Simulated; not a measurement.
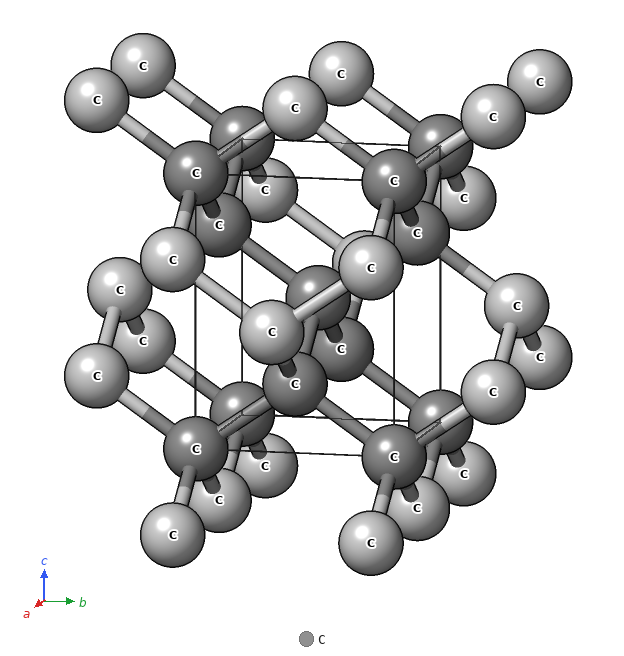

Structure drawing (ball-and-stick), viewed slightly off an axis. Atoms at the boundary of the conventional unit cell (the box) are drawn once for each face, edge or corner they touch. Atoms outside the box are added where they are bonded to one inside, in fainter colours.

C, space group I4_1/amd (No. 141), a = 2.591 Å, b = 2.591 Å, c = 3.560 Å, α = 90.00°, β = 90.00°, γ = 90.00°. Provenance: a structure type filled with this element by a generator (whether the element takes this form wasn't checked). The cell was then strained or its atoms displaced on purpose. It was run through an electronic-structure code as a DFT input.

This one geometry was computed with an electronic-structure code (DFT, plane waves, PAW) at three levels of theory: HSE06, r2SCAN and PBE. It was relaxed with r2SCAN and then strained.

Question: Which level gives the highest pressure at this volume, and what does that say about its equilibrium volume?

Answer: Highest: PBE (-19.1 GPa), which points to the largest equilibrium volume. Lowest, with the smallest volume: HSE06 (-29.1 GPa). Levels within 0.5 GPa of each other can't be told apart.

Question: How does the band gap change with the level of theory?

Answer: PBE: a gap of 3.34 eV, indirect; r2SCAN: a gap of 3.51 eV, indirect; HSE06: a gap of 4.41 eV, indirect.

Question: Collect the results in a table.

Answer:
| level | cutoff (eV) | k-mesh of the run's cell | gap (eV) | pressure (GPa) |
| --- | --- | --- | --- | --- |
| HSE06 | 420 | 8×8×8 | 4.41 | -29.1 |
| r2SCAN | 500 | 12×12×12 | 3.51 | -23.4 |
| PBE | 420 | 12×12×12 | 3.34 | -19.1 |

Gaps are taken on the k-mesh, the band path or extra points of each run.

Wall times with 2 atoms in the input: PBE single point, 0.44 s; r2SCAN single point, 0.77 s; HSE06 single point, 6.6 s. They ran on 4 threads (processor not recorded). Each time covers all that its run computed. The program was a development build.
